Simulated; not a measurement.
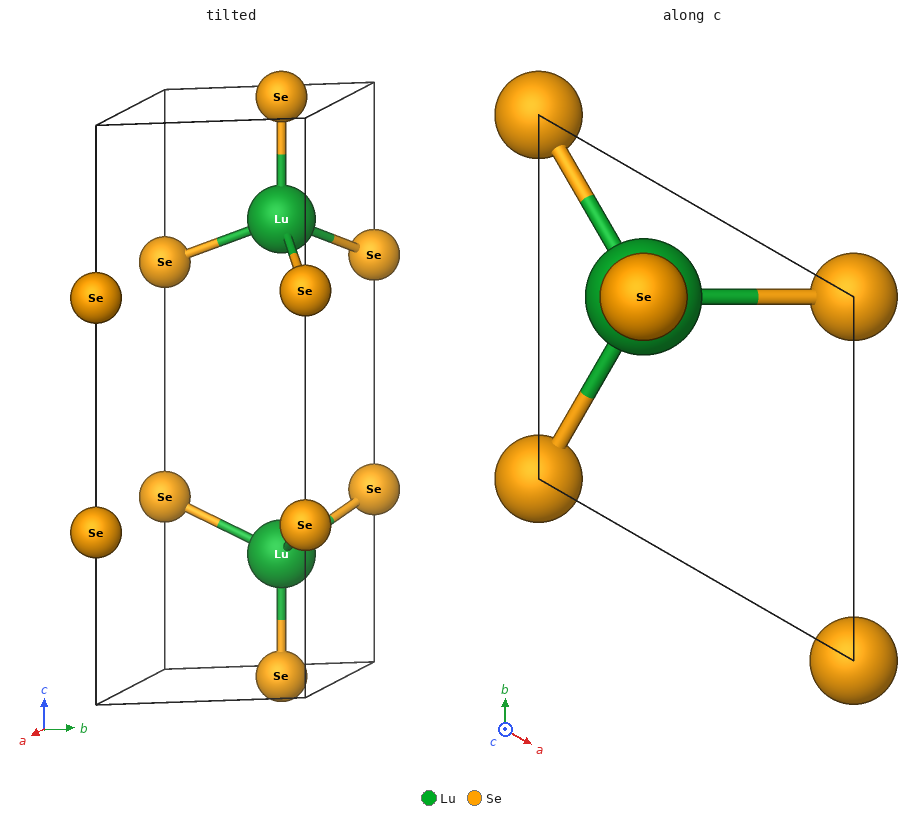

The crystal in a ball-and-stick representation, seen slightly off an axis and along the c axis. Atoms at the boundary of the conventional unit cell (the box) are drawn once for each face, edge or corner they touch. Cell: a = 4.37 Å, b = 4.37 Å, c = 12.05 Å, α = 90.00°, β = 90.00°, γ = 120.00°.

The structure was taken from a random cell made by a generator, so it need not be a real form of the compound. Earlier steps of the study may have refined or changed the cell and positions. The program was used for an electronic-structure calculation on it.

**Caption:**

The stoichiometry is Lu₂Se₃. Symmetry: P-6m2 (No. 187), primitive hexagonal lattice. Cell content 2 Lu, 3 Se; Z = 1. Around each Lu lie four Se in a distorted tetrahedral arrangement at about 2.5 to 2.7 Å. Se takes two kinds of site: 2g with three Lu in a trigonal pyramidal arrangement at about 2.7 Å; 1c with two Lu in a linear arrangement at about 2.5 Å. The contacts within bonding distance build Lu2Se3 layers parallel to (001).

Computational set-up: DFT PBE, scalar-relativistic, plane waves, PAW, wavefunction cutoff 420 eV, k-grid 6×6×4, Gaussian smearing of 0.02 eV, no spin polarisation.

**What is the electronic character?**

A semiconductor at this level, with a gap of 1.73 eV, indirect.

**What does a Bader analysis give?**

Lu +1.79 e; Se -1.23 to -1.12 e.

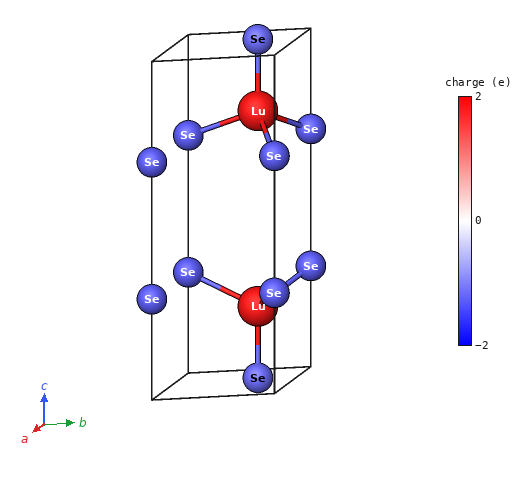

The atoms coloured by those charges. The run's cell of 5 atoms is drawn.

**Is this an equilibrium geometry for the method given?**

Yes. All forces vanish to within 0.01 eV/Å. The pressure is 0.0 GPa, close to zero.

Run time: the PBE single point behind this (5 atoms in its input) took 2.2 min on one thread of Intel Xeon Platinum 8375C (Ice Lake), with a peak memory of 1.1 GiB. Launch command: `dft run input.yaml --threads 1 --pin off --max-ram 2560MiB --backend cpu --events-out ev --progress --plain --runs-dir out`. The host was shared, so the time is rough. The program was a development build.
